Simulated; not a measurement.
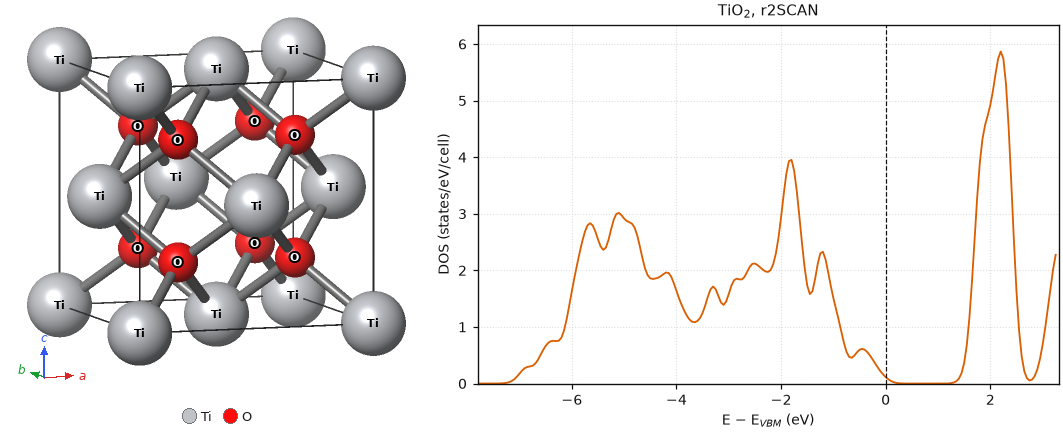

Density of states of TiO$_{2}$, space group Fm-3m, 3 atoms in the cell, fluorite type, hydrostatic strain +1.0%, beside the structure. Level of theory: DFT, r2SCAN, plane waves, PAW, no spin polarisation, 10×10×10 k mesh, 500 eV cutoff. Energies are counted from the top of the valence band. The curve is built from the levels of the k mesh with Gaussians 0.3 eV wide, which also blur the band edges.

There is a gap; over the k points computed it is 1.47 eV (indirect; the smallest direct gap is 2.13 eV). The upper group of valence states starts about 7.1 eV under the valence-band top, with a gap beneath it; it holds about 12 electrons a cell. Within the window shown, the tallest peak of the filled states lies 1.8 eV under the valence-band top, at about 4 states per eV and cell.

The cell is at −8 GPa in this functional.

Timing: the r2SCAN single point behind this (3 atoms in its input) took 1.5 s on 4 threads of Arm Neoverse V2. The host was shared, so the time is rough. The program was a development build.
